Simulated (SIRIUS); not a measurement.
System: CuO, space group P-6m2 (No. 187) (cell built by us, not taken from a database).

Structure:
```cif
data_structure
_symmetry_space_group_name_H-M 'P 1'
_symmetry_Int_Tables_number 1
_cell_length_a 2.8363
_cell_length_b 2.8363
_cell_length_c 2.7681
_cell_angle_alpha 90.000
_cell_angle_beta 90.000
_cell_angle_gamma 120.000
_cell_volume 19.29
loop_
_atom_site_label
_atom_site_type_symbol
_atom_site_fract_x
_atom_site_fract_y
_atom_site_fract_z
_atom_site_occupancy
Cu1 Cu 0.00000 0.00000 0.00000 1
O1 O 0.66667 0.33333 0.50000 1
```

Computed with SIRIUS 7.12.0: all-electron LAPW DFT, no spin polarisation; energies at scaled volumes of the given cell, shape and fractions fixed, counted from the fit's minimum, third-order Birch-Murnaghan fit. Level: RPBE.

- k mesh: 6×6×5
- occupations: Fermi–Dirac
- smearing width: 0.05 eV
- potentials: all electron FP LAPW
- program settings: basis apw+lo standard, gk cutoff 4.62 1/bohr, pw cutoff 24 1/bohr

Describe the result: the energy against volume. The volume takes the values 9.06, 9.26, 9.45, 9.64, 9.84, 10.03, 10.22 Å³/atom.

A third-order Birch–Murnaghan fit gives V0 = 9.92 Å³/atom, B0 = 154 GPa and B′ = 4.6. The energy is 42.34 meV/atom at volume 9.06 Å³/atom and 4.07 meV/atom at 10.22 Å³/atom; the lowest computed point is at volume 9.84 Å³/atom (0.39 meV/atom).

```csv
volume (Å³/atom),energy (meV/atom)
9.06,42.34
9.26,24.43
9.45,11.94
9.64,4.07
9.84,0.39
10.03,0.46
10.22,4.07
```

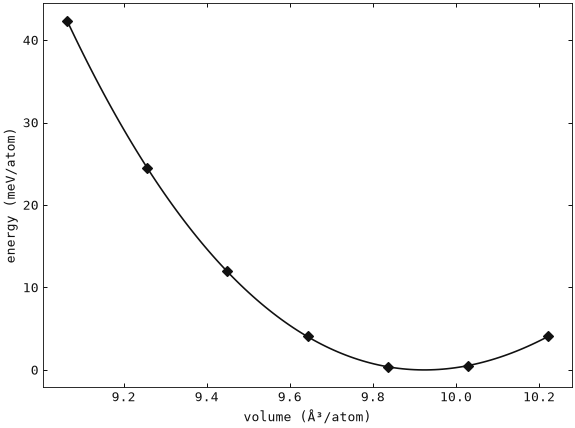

Keep in mind: coarse k mesh; the atomic fractions, and in a volume scan the shape, are frozen while scaling, which makes layered, chain and framework solids too stiff.

Cost: the RPBE equation of state behind this (2 atoms in its input) took 3.5 min of wall time on 2 threads of Arm Neoverse V2. The host was shared with other jobs.
